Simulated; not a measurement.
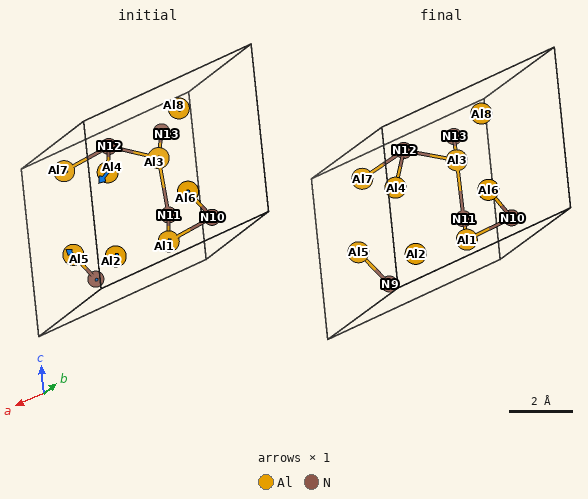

The structure of solid Al8N5 (a generated structure, set up in P1) (coarse preliminary run) before (left) and after (right) a relaxation, at one scale. The blue arrows give the displacements (the part carried along by the change of the cell is left out), at their true length.

A ball-and-stick model of the cell of the calculation, seen from a free direction.

Case: 3 of 8 N atoms taken out at random.

Theory: DFT PBE, scalar-relativistic, plane waves, PAW.

Input
```yaml
crystal:
  lattice:
    - [3.130233703, 0.0, -5.0180132442]
    - [3.130233703, 0.0, 5.0180132442]
    - [-3.130233703, -5.4217238131, 0.0]
  atoms:
    - { symbol: Al, position: [0.3308648228, 0.3341081016, 0.1648687011] }
    - { symbol: Al, position: [0.8334475356, 0.8326231858, 0.1642146288] }
    - { symbol: Al, position: [0.3391412505, 0.3340197268, 0.6657068993] }
    - { symbol: Al, position: [0.8303878753, 0.835951468, 0.6632581112] }
    - { symbol: Al, position: [0.911322384, 0.4098657737, 0.3302408053] }
    - { symbol: Al, position: [0.4130302488, 0.9108457243, 0.3344191064] }
    - { symbol: Al, position: [0.9156446163, 0.4133617423, 0.8305319592] }
    - { symbol: Al, position: [0.4157731544, 0.9102493307, 0.8326904309] }
    - { symbol: "N", position: [0.6513215812, 0.0286626077, 0.1743559367] }
    - { symbol: "N", position: [0.1443820508, 0.5281201524, 0.1667567153] }
    - { symbol: "N", position: [0.2282349831, 0.1062184178, 0.3402896461] }
    - { symbol: "N", position: [0.7189128748, 0.6040186432, 0.832749334] }
    - { symbol: "N", position: [0.2195544985, 0.1067952988, 0.8321129458] }
  symmetry: { detect: false }
basis:
  ecutwfc: 420
kpoints:
  mp_grid: { grid: [3, 3, 3], shift: [0.0, 0.0, 0.0] }
hamiltonian:
  xc: pbe
scf:
  occupations: { method: gaussian, width: 0.1 }
  lower_state_search: "off"
output:
  forces: true
  stress: true
  eigenvalues: true
relax:
  adjacent_minimum: "off"
  f_tol: 0.04
  max_steps: 50
  cell: { stress_tol: 0.3 }
```

Launched with:
```bash
dft run input.yaml --threads 4 --pin off --max-ram 9216MiB --backend cpu --events-out ev --progress --plain --runs-dir out
```

What changed between the two?

Answer. The energy falls by 0.927 eV per cell of the calculation in 8 accepted moves (11 points after the start). The largest force component goes from 1.2 to 0.023 eV/Å. The pressure goes from −0.78 to −0.07 GPa. The line search rejected the trial step at point 7 of the run, counted from 0. The SCF was repeated twice at an unchanged geometry on a basis and grid sized afresh for the cell, which shifted the energy by 5.8 meV per cell of the calculation at most. The largest move relative to the cell is that of Al4, 0.56 Å along [1 −2 −1]. Largest moves by element: Al 0.56 Å, N 0.11 Å. Cell: a 5.914 → 6.110 Å (+3.3 %), b 5.914 → 6.109 Å (+3.3 %), c 6.260 → 6.022 Å (−3.8 %), α 105.3° → 104.7°, β 105.3° → 104.4°, γ 116.1° → 120.3°. Volume −1.6 %. Some distances before and after: Al5–N9 1.842 → 1.954 Å, Al6–N10 1.856 → 1.935 Å, Al6–N11 1.908 → 1.958 Å, Al1–N11 1.951 → 1.903 Å. Bond angles that change, for instance: Al4–N13–Al8 108.3° → 92.4°, Al4–N12–Al7 107.3° → 92.4°, N9–Al5–N10 112.3° → 99.8°. The space group (tolerance 0.01 Å) goes from P1 (No. 1) to Cm (No. 8). Cost: 68 s on 4 threads of Intel(R) Xeon(R) Processor @ 2.50GHz (Skylake/Cascade Lake), with other jobs on the host, peak memory 0.53 GiB.
